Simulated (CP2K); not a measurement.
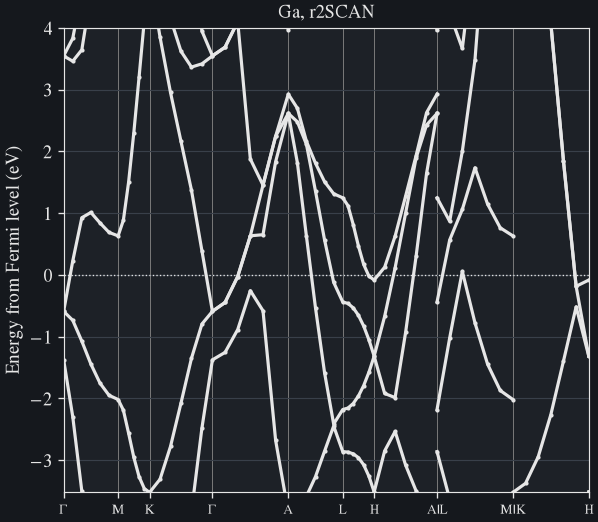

Band structure. Energies are counted from the Fermi level. The path has few k points, so lines between them are rough.

What lattice type does the k path imply?

A hexagonal (primitive) lattice: the path Γ–M–K–Γ–A–L–H–A|L–M|K–H runs through the special points of its Brillouin zone.

Structure: Ga, space group P6/mmm, 2 atoms in the cell; a = 4.449 Å, c = 2.765 Å (hexagonal axes).

CP2K 2026.2; r2SCAN, POTENTIAL_UZH Ga GTH-SCAN-q13; TZVP-MOLOPT-SCAN-GTH basis, no spin polarisation, no spin-orbit coupling, 7×7×10 k mesh, Fermi-Dirac smearing of 0.01 eV.

Does this material conduct, going by its bands?

A metal: bands cross the Fermi level along this path.

Which levels at M lie nearest to the Fermi level?

At M the nearest levels lie 2.02 eV below and 0.63 eV above the Fermi level.

The basis of atomic orbitals isn't converged, which shifts gaps and empty levels. The cell is at −4 GPa in this functional and basis. The cell was built by a generator and needn't be a form met in nature. Bands are joined in order of energy, so crossings between the computed points show as kinks or gaps.

Timing: the r2SCAN band structure behind this (2 atoms in its input) took 3.4 min on one thread of Arm Neoverse V1. Launch command: `OMP_NUM_THREADS=1 cp2k.psmp -i ga_bands.inp -o ga_bands.out`. The host was shared, so the time is rough.
